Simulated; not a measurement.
System: HfPbO₃, space group Pm-3m (No. 221) (cell built by us, not taken from a database).

Input file:
```
crystal:
  lattice:
    - [4.1188877393, 0.0, 0.0]
    - [0.0, 4.1188877393, 0.0]
    - [0.0, 0.0, 4.1188877393]
  atoms:
    - { symbol: Pb, position: [0.0, 0.0, 0.0] }
    - { symbol: Hf, position: [0.5, 0.5, 0.5] }
    - { symbol: O, position: [0.5, 0.5, 0.0] }
    - { symbol: O, position: [0.5, 0.0, 0.5] }
    - { symbol: O, position: [0.0, 0.5, 0.5] }
kpoints:
  mp_grid: { grid: [6, 6, 6] }
hamiltonian:
  xc: pbesol
scf:
  occupations: { method: fixed }
phonons:
  method: dfpt
  dielectric: true
  qpoints: [[0, 0, 0]]
  rigid_motions: translations
```

Command:
```bash
dft run input.yaml --threads 2 --pin off --max-ram 20275MiB --backend cpu --events-out ev --progress --plain --runs-dir out
```

Method: Born effective charges by linear response at the zone centre, in units of the proton charge, Cartesian axes of the given cell; DFT, PBEsol, plane waves, PAW. Level: PBEsol, no spin polarisation.

periodic directions 3; potentials PAW; wave cutoff 420 eV; k mesh 6×6×6.

Describe the result: the mean Born effective charge of each atom. The cases: Pb; Hf; O 1; O 2; O 3.

The largest in size is that of Hf, 5.71 e, and the charges add up to 0.00 e. O 1, O 2 and O 3 are equally anisotropic; for O 1: its diagonal components run from −4.65 to −2.50 e.

| atom | mean Born effective charge (e) | Born charge xx (e) | Born charge zz (e) |
| --- | --- | --- | --- |
| Pb | 3.93 | 3.932 | 3.932 |
| Hf | 5.71 | 5.708 | 5.708 |
| O 1 | −3.21 | −2.495 | −4.651 |
| O 2 | −3.21 | −2.495 | −2.495 |
| O 3 | −3.21 | −4.651 | −2.495 |

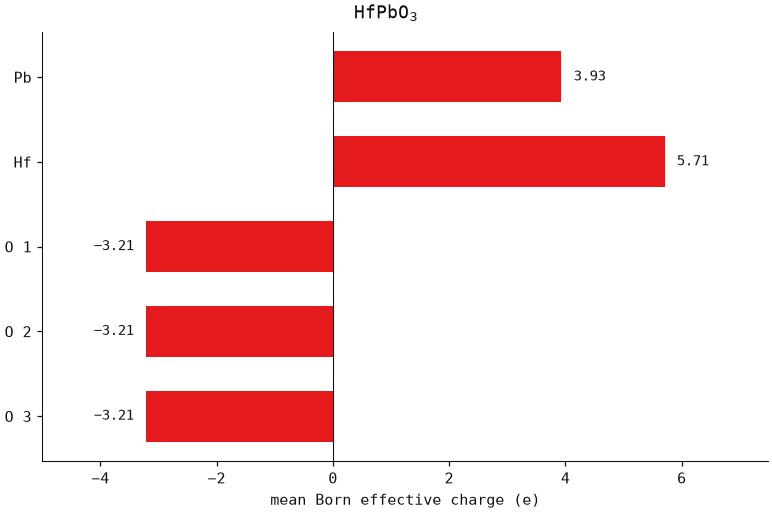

Caveats: response not fully shown to be converged on the k mesh.

A run of the PBEsol phonon calculation behind this took 58 s on 2 threads of AMD EPYC 7R13 (Zen 3), with a peak memory of 1.3 GiB. The host was shared, so the time is rough. The program was a development build.
